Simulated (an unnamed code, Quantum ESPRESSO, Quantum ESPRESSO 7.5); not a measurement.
**C2 chain between two Ir chains: ballistic transmission**

Aim: the zero-bias transmission with pwcond for this junction: C2 chain between two Ir chains.

Program: Quantum ESPRESSO 7.5. Level of theory: plane-wave DFT, LDA, GBRV ultrasoft pseudopotentials (cross-check by the unnamed code with PAW datasets). Results are calculated unless marked as measured.

## Step 1: The starting structure

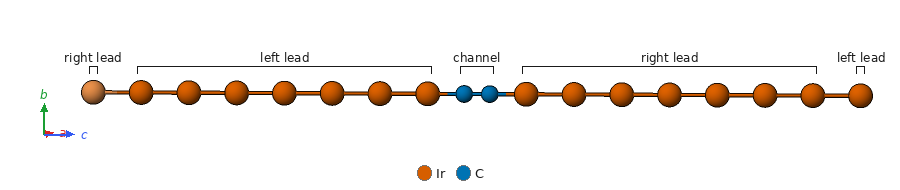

Start, viewed from the side, with the c axis across the page; iridium orange, carbon blue. Some periodic images of atoms are drawn too.

The cell holds 16 atoms: 14 Ir and 2 C. Its edges and angles: a = 7.500 Å, b = 7.500 Å, c = 34.647 Å, α = 90.0°, β = 90.0°, γ = 90.0°. Regions: left lead, 7 atoms (7 Ir); channel, 2 atoms (2 C); right lead, 7 atoms (7 Ir). Vacuum lies along a and b. The structure is stacked along c, and the current runs across the ab planes.

## Step 2: Self-consistent run

One periodic cell holds a stretch of lead, the junction and more lead; the atoms stay as built.

Input file scf.in:

```
&control
  prefix = 'scf'
  outdir = './out'
  pseudo_dir = './pseudo'
  calculation = 'scf'
  tprnfor = .true.
/
&system
  ibrav = 0
  nat = 16
  ntyp = 2
  ecutwfc = 34
  ecutrho = 170
  occupations = 'smearing'
  smearing = 'mv'
  degauss = 0.01
/
&electrons
  conv_thr = 1e-07
  mixing_beta = 0.25
  electron_maxstep = 120
  mixing_mode = 'local-TF'
/
ATOMIC_SPECIES
  Ir  192.2170  ir_lda_v1.2.uspp.F.UPF
  C   12.0110  c_lda_v1.2.uspp.F.UPF
CELL_PARAMETERS angstrom
  7.50000000000000 0.00000000000000 0.00000000000000
  0.00000000000000 7.50000000000000 0.00000000000000
  0.00000000000000 0.00000000000000 34.64700000000000
ATOMIC_POSITIONS crystal
  Ir  0.500000000000 0.500000000000 0.000000000000
  Ir  0.500000000000 0.500000000000 0.066383813894
  Ir  0.500000000000 0.500000000000 0.132767627789
  Ir  0.500000000000 0.500000000000 0.199151441683
  Ir  0.500000000000 0.500000000000 0.265535255578
  Ir  0.500000000000 0.500000000000 0.331919069472
  Ir  0.500000000000 0.500000000000 0.398302883367
  C   0.500000000000 0.500000000000 0.449057638468
  C   0.500000000000 0.500000000000 0.484558547638
  Ir  0.500000000000 0.500000000000 0.535313302739
  Ir  0.500000000000 0.500000000000 0.601697116633
  Ir  0.500000000000 0.500000000000 0.668080930528
  Ir  0.500000000000 0.500000000000 0.734464744422
  Ir  0.500000000000 0.500000000000 0.800848558317
  Ir  0.500000000000 0.500000000000 0.867232372211
  Ir  0.500000000000 0.500000000000 0.933616186106
K_POINTS automatic
  1 1 3 0 0 0
```

The run is started by

```
OMP_NUM_THREADS=1 mpirun -n 4 pw.x -nk 1 -in scf.in > scf.out
```

What it wrote:

```text
Program PWSCF v.7.5 starts
[citation notice left out]

     Parallel version (MPI & OpenMP), running on       4 processor cores
     Number of MPI processes:                 4
     Threads/MPI process:                     1

     MPI processes distributed on     1 nodes
[...]
Current dimensions of program PWSCF are:
     Max number of different atomic species (ntypx) = 10
     Max number of k-points (npk) =  40000
     Max angular momentum in pseudopotentials (lmaxx) =  4
     Message from routine setup:
     using ibrav=0 with symmetry is DISCOURAGED, use correct ibrav instead

     R & G space division:  proc/nbgrp/npool/nimage =       4
     Subspace diagonalization in iterative solution of the eigenvalue problem:
     a serial algorithm will be used

     Parallelization info
     --------------------
     sticks:   dense  smooth     PW     G-vecs:    dense   smooth      PW
     Min         677     544    138               123073    88048   11184
     Max         678     545    139               123100    88063   11197
     Sum        2709    2177    553               492323   352219   44763

     Using Slab Decomposition

     bravais-lattice index     =            0
     lattice parameter (alat)  =      14.1729  a.u.
     unit-cell volume          =   13151.7869 (a.u.)^3
     number of atoms/cell      =           16
     number of atomic types    =            2
     number of electrons       =       218.00
     number of Kohn-Sham states=          131
     kinetic-energy cutoff     =      34.0000  Ry
     charge density cutoff     =     170.0000  Ry
     scf convergence threshold =      1.0E-07
     mixing beta               =       0.2500
     number of iterations used =            8  local-TF  mixing
     Exchange-correlation= SLA  PZ   NOGX NOGC
                           (   1   1   0   0   0   0   0)

     celldm(1)=  14.172946  celldm(2)=   0.000000  celldm(3)=   0.000000
     celldm(4)=   0.000000  celldm(5)=   0.000000  celldm(6)=   0.000000

     crystal axes: (cart. coord. in units of alat)
               a(1) = (   1.000000   0.000000   0.000000 )
               a(2) = (   0.000000   1.000000   0.000000 )
               a(3) = (   0.000000   0.000000   4.619600 )

     reciprocal axes: (cart. coord. in units 2 pi/alat)
               b(1) = (  1.000000  0.000000  0.000000 )
               b(2) = (  0.000000  1.000000  0.000000 )
               b(3) = (  0.000000  0.000000  0.216469 )

     PseudoPot. # 1 for Ir read from file:
     ./pseudo/ir_lda_v1.2.uspp.F.UPF
     Pseudo is Ultrasoft + core correction, Zval = 15.0
     Generated by new atomic code, or converted to UPF format
     Using radial grid of  983 points,  7 beta functions with:
                l(1) =   0
                l(2) =   0
                l(3) =   1
                l(4) =   1
                l(5) =   1
                l(6) =   2
                l(7) =   2
     Q(r) pseudized with  8 coefficients,  rinner =    1.400   1.400   1.400
                                                       1.400   1.400

     PseudoPot. # 2 for C  read from file:
     ./pseudo/c_lda_v1.2.uspp.F.UPF
     Pseudo is Ultrasoft + core correction, Zval =  4.0
     Generated by new atomic code, or converted to UPF format
     Using radial grid of  721 points,  4 beta functions with:
                l(1) =   0
                l(2) =   0
                l(3) =   1
                l(4) =   1
     Q(r) pseudized with  8 coefficients,  rinner =    1.100   1.100   1.100

     atomic species   valence    mass     pseudopotential
     Ir               15.00   192.21700     Ir( 1.00)
     C                 4.00    12.01100     C ( 1.00)

      8 Sym. Ops. (no inversion) found

   Cartesian axes

     site n.     atom                  positions (alat units)
         1        Ir     tau(   1) = (   0.5000000   0.5000000   0.0000000  )
         2        Ir     tau(   2) = (   0.5000000   0.5000000   0.3066667  )
         3        Ir     tau(   3) = (   0.5000000   0.5000000   0.6133333  )
         4        Ir     tau(   4) = (   0.5000000   0.5000000   0.9200000  )
         5        Ir     tau(   5) = (   0.5000000   0.5000000   1.2266667  )
         6        Ir     tau(   6) = (   0.5000000   0.5000000   1.5333333  )
         7        Ir     tau(   7) = (   0.5000000   0.5000000   1.8400000  )
         8        C      tau(   8) = (   0.5000000   0.5000000   2.0744667  )
         9        C      tau(   9) = (   0.5000000   0.5000000   2.2384667  )
        10        Ir     tau(  10) = (   0.5000000   0.5000000   2.4729333  )
        11        Ir     tau(  11) = (   0.5000000   0.5000000   2.7796000  )
        12        Ir     tau(  12) = (   0.5000000   0.5000000   3.0862667  )
        13        Ir     tau(  13) = (   0.5000000   0.5000000   3.3929333  )
        14        Ir     tau(  14) = (   0.5000000   0.5000000   3.6996000  )
        15        Ir     tau(  15) = (   0.5000000   0.5000000   4.0062667  )
        16        Ir     tau(  16) = (   0.5000000   0.5000000   4.3129333  )

     number of k points=     2  Marzari-Vanderbilt smearing, width (Ry)=  0.0100
                       cart. coord. in units 2pi/alat
        k(    1) = (   0.0000000   0.0000000   0.0000000), wk =   0.6666667
        k(    2) = (   0.0000000   0.0000000   0.0721563), wk =   1.3333333

     Dense  grid:   492323 G-vectors     FFT dimensions: (  60,  60, 288)

     Smooth grid:   352219 G-vectors     FFT dimensions: (  54,  54, 243)

     Estimated max dynamical RAM per process >     731.44 MB

     Estimated total dynamical RAM >       2.86 GB

     Initial potential from superposition of free atoms

     starting charge     210.9996, renormalised to     218.0000

     negative rho (up, down):  5.120E+00 0.000E+00
     Starting wfcs are  176 randomized atomic wfcs

     total cpu time spent up to now is        4.3 secs

     per-process dynamical memory:   174.6 Mb

     Self-consistent Calculation

     iteration #  1     ecut=    34.00 Ry     beta= 0.25
     Davidson diagonalization with overlap
     ethr =  1.00E-02,  avg # of iterations =  2.0

     negative rho (up, down):  5.112E+00 0.000E+00

     total cpu time spent up to now is       14.2 secs

     total energy              =   -2565.89173314 Ry
     estimated scf accuracy    <     155.33251319 Ry

     iteration #  2     ecut=    34.00 Ry     beta= 0.25
[...]
negative rho (up, down):  5.159E+00 0.000E+00

[...]
total energy              =   -2565.06627947 Ry
     estimated scf accuracy    <      16.81406902 Ry

[...]
negative rho (up, down):  4.731E+00 0.000E+00

[...]
total energy              =   -2564.26643249 Ry
     estimated scf accuracy    <       0.13090278 Ry

     iteration # 12     ecut=    34.00 Ry     beta= 0.25
[...]
negative rho (up, down):  4.664E+00 0.000E+00

[...]
total energy              =   -2564.26542064 Ry
     estimated scf accuracy    <       0.59568660 Ry

     iteration # 13     ecut=    34.00 Ry     beta= 0.25
[...]
negative rho (up, down):  4.628E+00 0.000E+00

[...]
total energy              =   -2564.26145861 Ry
     estimated scf accuracy    <       0.37219490 Ry

     iteration # 14     ecut=    34.00 Ry     beta= 0.25
[...]
negative rho (up, down):  4.539E+00 0.000E+00

[...]
total energy              =   -2564.25592165 Ry
     estimated scf accuracy    <       0.11200567 Ry

[...]
iteration # 26     ecut=    34.00 Ry     beta= 0.25
[...]
negative rho (up, down):  4.419E+00 0.000E+00

[...]
total energy              =   -2564.25229697 Ry
     estimated scf accuracy    <       0.00001325 Ry

     iteration # 27     ecut=    34.00 Ry     beta= 0.25
[...]
negative rho (up, down):  4.420E+00 0.000E+00

[...]
total energy              =   -2564.25230001 Ry
     estimated scf accuracy    <       0.00000224 Ry

     iteration # 28     ecut=    34.00 Ry     beta= 0.25
[...]
negative rho (up, down):  4.421E+00 0.000E+00

[...]
total energy              =   -2564.25230230 Ry
     estimated scf accuracy    <       0.00000206 Ry

     iteration # 29     ecut=    34.00 Ry     beta= 0.25
[...]
negative rho (up, down):  4.421E+00 0.000E+00

[...]
total energy              =   -2564.25230243 Ry
     estimated scf accuracy    <       0.00000272 Ry

     iteration # 30     ecut=    34.00 Ry     beta= 0.25
[...]
negative rho (up, down):  4.421E+00 0.000E+00

[...]
total energy              =   -2564.25230245 Ry
     estimated scf accuracy    <       0.00000059 Ry

     iteration # 31     ecut=    34.00 Ry     beta= 0.25
[...]
negative rho (up, down):  4.421E+00 0.000E+00

[...]
total energy              =   -2564.25230245 Ry
     estimated scf accuracy    <       0.00000049 Ry

     iteration # 32     ecut=    34.00 Ry     beta= 0.25
[...]
negative rho (up, down):  4.421E+00 0.000E+00

[...]
total energy              =   -2564.25230246 Ry
     estimated scf accuracy    <       0.00000010 Ry

     iteration # 33     ecut=    34.00 Ry     beta= 0.25
[...]
negative rho (up, down):  4.421E+00 0.000E+00

[...]
End of self-consistent calculation

          k = 0.0000 0.0000 0.0000 ( 44089 PWs)   bands (ev):

   -52.9522 -52.8967 -52.8010 -52.6684 -52.5160 -52.3425 -52.1465 -51.9388
   -51.7267 -51.5172 -51.3363 -51.1927 -51.1212 -51.1212 -51.1198 -51.1198
   -51.1001 -51.1001 -51.0806 -51.0702 -51.0702 -51.0452 -51.0452 -51.0169
   -51.0169 -51.0076 -50.9891 -50.9891 -50.9677 -50.9677 -50.9491 -50.9491
   -50.9280 -50.9280 -50.8988 -50.8988 -50.8852 -50.8852 -50.7354 -50.7354
   -50.7353 -50.7353 -16.7801 -11.3053 -10.2316  -9.7798  -9.4551  -8.6619
    -8.0350  -7.3223  -7.3223  -7.1291  -7.1291  -7.0702  -7.0702  -6.8964
    -6.6471  -6.6471  -6.6052  -6.6052  -6.0247  -5.8660  -5.8660  -5.8467
    -5.8467  -4.9680  -4.8864  -4.8508  -4.8508  -4.8200  -4.8200  -4.7602
    -4.6803  -4.5845  -4.4208  -4.4149  -4.3766  -4.3708  -4.3647  -4.3047
    -4.2993  -4.1947  -4.1898  -4.1032  -4.0750  -4.0707  -3.9123  -3.9085
    -3.8721  -3.7587  -3.7554  -3.7480  -3.6414  -3.6414  -3.6256  -3.6256
    -3.5972  -3.5945  -3.4268  -3.4244  -3.2842  -3.2824  -3.2316  -3.2307
    -3.1557  -3.1541  -3.0610  -3.0599  -2.9968  -2.9958  -2.9536  -2.9527
    -2.9173  -2.7436  -2.4600  -2.3647  -2.3647  -2.3593  -2.3593  -2.2596
    -2.1074  -1.7827  -1.2737  -1.2737  -1.1954  -1.1954  -0.7630   0.3756
     0.3756   0.4519   0.4519

          k = 0.0000 0.0000 0.0722 ( 44014 PWs)   bands (ev):

   -52.9521 -52.8966 -52.8009 -52.6684 -52.5161 -52.3424 -52.1463 -51.9387
   -51.7265 -51.5173 -51.3363 -51.1926 -51.1211 -51.1211 -51.1198 -51.1198
   -51.1001 -51.1001 -51.0806 -51.0702 -51.0702 -51.0451 -51.0451 -51.0169
   -51.0169 -51.0076 -50.9891 -50.9891 -50.9676 -50.9676 -50.9491 -50.9491
   -50.9280 -50.9280 -50.8987 -50.8987 -50.8852 -50.8852 -50.7354 -50.7354
   -50.7352 -50.7352 -16.7801 -11.3054 -10.2205  -9.8382  -9.3504  -8.7928
    -7.8904  -7.3173  -7.3173  -7.1753  -7.1753  -7.0466  -6.9789  -6.9789
    -6.8164  -6.8164  -6.4004  -6.4004  -6.1433  -6.1433  -5.8722  -5.5410
    -5.5410  -5.2000  -5.2000  -4.9682  -4.8868  -4.8436  -4.7548  -4.5815
    -4.4505  -4.4505  -4.4207  -4.4148  -4.3766  -4.3709  -4.3641  -4.3044
    -4.2991  -4.1950  -4.1901  -4.0800  -4.0745  -4.0701  -4.0479  -4.0479
    -3.9130  -3.9092  -3.7770  -3.7575  -3.7543  -3.7408  -3.5986  -3.5958
    -3.4249  -3.4227  -3.3113  -3.2865  -3.2846  -3.2392  -3.2104  -3.2104
    -3.1530  -3.1517  -3.0634  -3.0622  -2.9952  -2.9943  -2.9542  -2.9533
    -2.8225  -2.7841  -2.7841  -2.7462  -2.4368  -2.2572  -2.1065  -1.9527
    -1.9527  -1.9288  -1.5687  -1.5687  -1.0141  -1.0141  -0.6334   0.2329
     0.2329   0.6674   0.6676

     the Fermi energy is    -3.0024 ev

!    total energy              =   -2564.25230247 Ry
     estimated scf accuracy    <       0.00000004 Ry
     smearing contrib. (-TS)   =       0.00082409 Ry
     internal energy E=F+TS    =   -2564.25312656 Ry

     The total energy is F=E-TS. E is the sum of the following terms:
     one-electron contribution =   -3053.39515738 Ry
     hartree contribution      =    1523.38926472 Ry
     xc contribution           =    -705.94429498 Ry
     ewald contribution        =    -328.30293892 Ry

     convergence has been achieved in  33 iterations

     negative rho (up, down):  4.421E+00 0.000E+00

     Forces acting on atoms (cartesian axes, Ry/au):

     atom    1 type  1   force =     0.00000000    0.00000000   -0.00091773
     atom    2 type  1   force =     0.00000000    0.00000000    0.00007792
     atom    3 type  1   force =     0.00000000    0.00000000    0.00053551
     atom    4 type  1   force =     0.00000000    0.00000000    0.00317827
     atom    5 type  1   force =     0.00000000    0.00000000    0.00011856
     atom    6 type  1   force =     0.00000000    0.00000000   -0.02556952
     atom    7 type  1   force =     0.00000000    0.00000000   -0.10428937
     atom    8 type  2   force =     0.00000000    0.00000000   -0.11712630
     atom    9 type  2   force =     0.00000000    0.00000000    0.11712668
     atom   10 type  1   force =     0.00000000    0.00000000    0.10428298
     atom   11 type  1   force =     0.00000000    0.00000000    0.02557675
     atom   12 type  1   force =     0.00000000    0.00000000   -0.00012153
     atom   13 type  1   force =     0.00000000    0.00000000   -0.00317255
     atom   14 type  1   force =     0.00000000    0.00000000   -0.00052922
     atom   15 type  1   force =     0.00000000    0.00000000   -0.00008325
     atom   16 type  1   force =     0.00000000    0.00000000    0.00091278

     Total force =     0.224764     Total SCF correction =     0.000581

[...]
=------------------------------------------------------------------------------=
   JOB DONE.
=------------------------------------------------------------------------------=
```

Wall time 4.8 min (4 MPI ranks of Arm Neoverse V2, shared host); peak memory 2.9 GiB; 19 min of CPU time.

Numbers from this step:

| Item | Value |
| --- | --- |
| free energy | -34888.4299 eV |
| Fermi energy | -3.002 eV |

The program's own clock; routines nest. Time by routine:

```csv
routine,wall time (s),calls
PWSCF,284.9,1
electrons,278.3,1
c_bands,191.3,33
cegterg,187.1,66
h_psi,114.6,186
fftw,86.26,44742
vloc_psi,74.25,186
sum_band,48.41,33
calbec,30.36,260
h_psi:calbec,19.76,186
s_psi,19.55,186
add_vuspsi,19.55,186
newd,19.41,34
mix_rho,19.03,33
```

The run needed 33 iterations to bring the estimated error under 1e-07 Ry; the largest force on any atom, held or free, is 3.01 eV/Å.

(Part 1 of 4 ends here.)

[Logs are printed without paths, hosts, clocks, repeated set-up lines and the standing remarks that a program may print on its own settings, such as how far it seeks lower states.]

[Hosts, paths, dates, database ids (printed as entryN), source tags and the programs' standing remarks are cut or masked in the printed files.]

[Maps of the electrostatic potential energy from the unnamed code leave out the sawtooth potential of an applied field or a dipole correction, so their vacuum need not be flat; planar profiles and work functions include it.]
